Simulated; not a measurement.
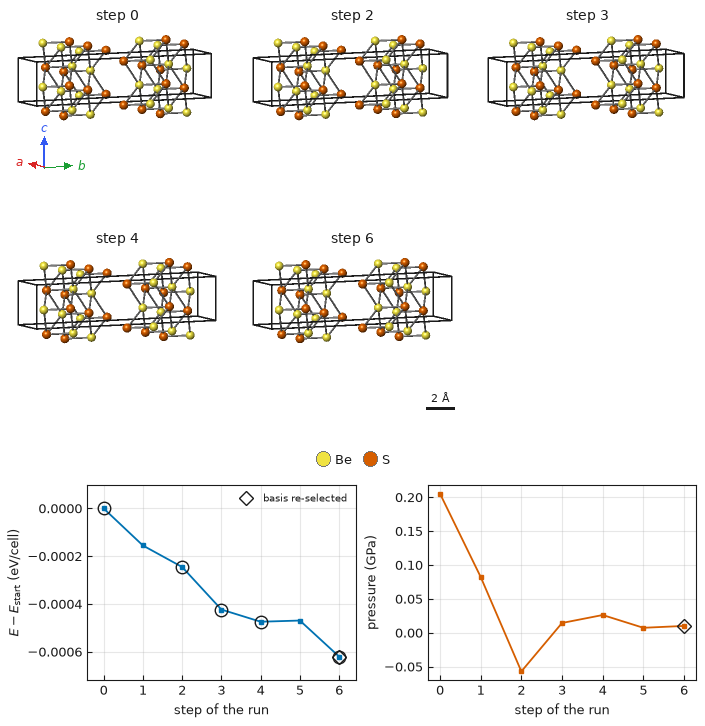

Frames of a relaxation of a crystal of BeS (a generated structure, set up in Cmcm), marked on the history of the run. Style: ball-and-stick. Shown: the conventional cell (2 times the calculation's cell), from a free direction. Lengths and directions refer to the drawn axes.

Method: DFT PBE, scalar-relativistic, plane waves, PAW.

The input:
```yaml
crystal:
  lattice:
    - [1.5860399465, -6.8795579458, 0.0]
    - [1.5860399465, 6.8795579458, 0.0]
    - [0.0, 0.0, 3.1721881258]
  atoms:
    - { symbol: Be, position: [0.6923784183, 0.3076215817, 0.75] }
    - { symbol: Be, position: [0.3076215817, 0.6923784183, 0.25] }
    - { symbol: S, position: [0.8445927544, 0.1554072456, 0.75] }
    - { symbol: S, position: [0.1554072456, 0.8445927544, 0.25] }
basis:
  ecutwfc: 420
kpoints:
  mp_grid: { grid: [10, 10, 8] }
hamiltonian:
  xc: pbe
scf:
  occupations: { method: gaussian, width: 0.02 }
output:
  forces: true
  stress: true
  eigenvalues: true
  write_density: true
  write_potential: true
  elf: true
  volumetric_format: npy
relax:
  adjacent_minimum: "off"
  f_tol: 0.01
  max_steps: 80
  cell: { stress_tol: 0.05 }
```

Run as
```bash
dft run input.yaml --threads 1 --pin off --max-ram 2560MiB --backend cpu --events-out ev --progress --plain --runs-dir out
```

> What happens along the run?

The largest moves relative to the cell, 0.037 Å, are those of S3 and S4. S3 goes along +b. By element the largest moves are S 0.037 Å, Be 0.022 Å. The drawn cell changes as follows: a = c 3.172 → 3.173 Å (0.0 %), b 13.759 → 14.172 Å (+3.0 %); the volume changes by +3.1 %. Near-neighbour distances that change, for instance: Be1–S3 2.094 → 2.099 Å. The space group stays Cmcm (No. 63). Over 5 accepted moves (6 points after the start) the energy falls by 0.6 meV per cell of the calculation. The largest force component goes from 0.034 to 0.0034 eV/Å. Pressure: 0.21 GPa at the start and 0.01 GPa at the end. The SCF was repeated once at an unchanged geometry on a basis and grid sized afresh for the cell, which shifted the energy by 0.2 meV per cell of the calculation at most. Cost: 47 s on 1 thread of Intel(R) Xeon(R) Platinum 8488C (Sapphire Rapids), on a shared host, peak memory 0.53 GiB. Energy changes below include the shifts from bases selected anew. From step 0 to 2: volume +0.7 %, energy −0.2 meV per cell of the calculation. From step 2 to 3: volume +0.8 %, energy −0.2 meV per cell of the calculation. From step 3 to 4: volume +1.0 %, energy −0.1 meV per cell of the calculation. From step 4 to 6: volume +0.4 %, energy −0.1 meV per cell of the calculation.

```tsv
step	E − E(0), meV/atom	largest force component, eV/Å	pressure, GPa	volume, Å³/atom	note
0	0.00	0.0344	0.21	17.306	
1	-0.04	0.0124	0.08	17.351	
2	-0.06	0.0132	-0.06	17.434	
3	-0.11	0.0015	0.01	17.574	
4	-0.12	0.0039	0.03	17.757	
5	-0.12	0.0034	0.01	17.835	
6	-0.15	0.0034	0.01	17.835	same geometry, new basis
```
